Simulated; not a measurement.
System: SrSi, space group Cmcm (No. 63) (cell built by us, not taken from a database).

The given structure:
```
CELL_PARAMETERS angstrom
2.36704 -5.60898 0.00000
2.36704 5.60898 0.00000
0.00000 0.00000 4.01301
ATOMIC_POSITIONS crystal
Sr 0.85944 0.14056 0.25000
Sr 0.14056 0.85944 0.75000
Si 0.56393 0.43607 0.25000
Si 0.43607 0.56393 0.75000
```

Input of one of the runs behind the figure:
```
crystal:
  lattice:
    - [2.3643727774, -5.6191998755, 0.0]
    - [2.3643727774, 5.6191998755, 0.0]
    - [0.0, 0.0, 4.0102308963]
  atoms:
    - { symbol: Sr, position: [0.8600825332, 0.1399174668, 0.25] }
    - { symbol: Sr, position: [0.1399174668, 0.8600825332, 0.75] }
    - { symbol: Si, position: [0.5635433741, 0.4364566259, 0.25] }
    - { symbol: Si, position: [0.4364566259, 0.5635433741, 0.75] }
basis:
  ecutwfc: 420
  ecutrho_ratio: 4
kpoints:
  mp_grid: { grid: [6, 6, 6] }
hamiltonian:
  xc: pbe
  dispersion: d3bj
scf:
  occupations: { method: gaussian, width: 0.05 }
output:
  forces: true
  stress: true
  eigenvalues: true
relax:
  f_tol: 0.01
  max_steps: 40
  cell: { stress_tol: 0.1, fix: [volume] }
```

Launched with:
```bash
dft run input.yaml --threads 4 --pin off --max-ram 8192MiB --backend cpu --events-out ev --progress --plain --runs-dir out
```

How it was computed, with an electronic-structure code: plane-wave density functional theory, PAW datasets, Gaussian smearing 0.05 eV: equation of state, the given zero-pressure cell scaled in volume with shape and atoms relaxed (as far as symmetry leaves them free). Level: PBE with D3(BJ), no spin polarisation. The state reached is without moments.

| setting | value |
| --- | --- |
| exact exchange fraction | 0 |
| fraction rule | fixed |
| exchange screening | 0 1/Å |
| wave cutoff | 420 eV |
| k mesh | 6×6×6 |

V(given) is 26.64 Å³/atom.

Describe the result: the energy above the given cell and pressure against V/V(given). The V/V(given) takes the values 0.96, 0.98, 1.00, 1.02, 1.04.

The energy above the given cell is 7.01 meV/atom at V/V(given) 0.96 and 5.63 meV/atom at 1.04; the lowest computed point is at V/V(given) 1.00 (0.00 meV/atom), and no other minimum shows among the points. The pressure falls from 2.15 GPa at V/V(given) 0.96 to −1.67 GPa at 1.04, and changes sign near 1.00. The bulk modulus is 47.2 GPa. The bulk modulus pressure slope is 4.48.

| V/V(given) | energy above the given cell (meV/atom) | pressure (GPa) |
| --- | --- | --- |
| 0.96 | 7.01 | 2.15 |
| 0.98 | 1.75 | 1.03 |
| 1.00 | 0.00 | 0.03 |
| 1.02 | 1.40 | −0.87 |
| 1.04 | 5.63 | −1.67 |

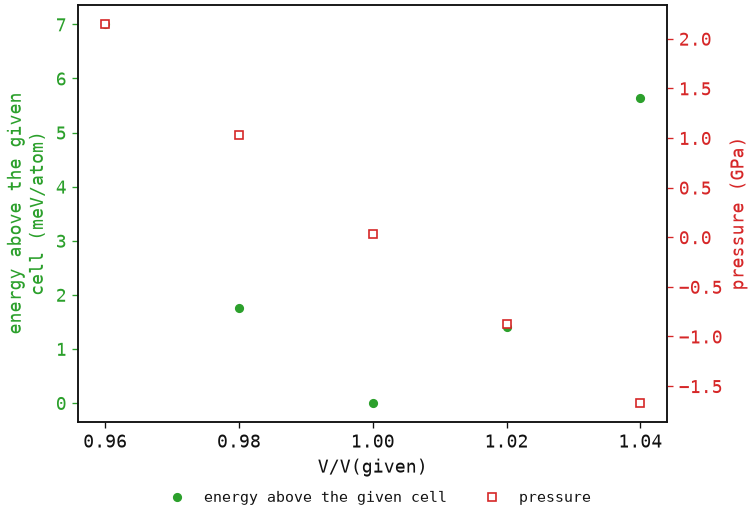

Timing: 5 of the runs behind this (inputs of 4 atoms) took 6 to 6.2 s of wall time each (median 6.2 s), on 4 threads of Arm Neoverse V2. The hosts were shared, and the program was a development build.
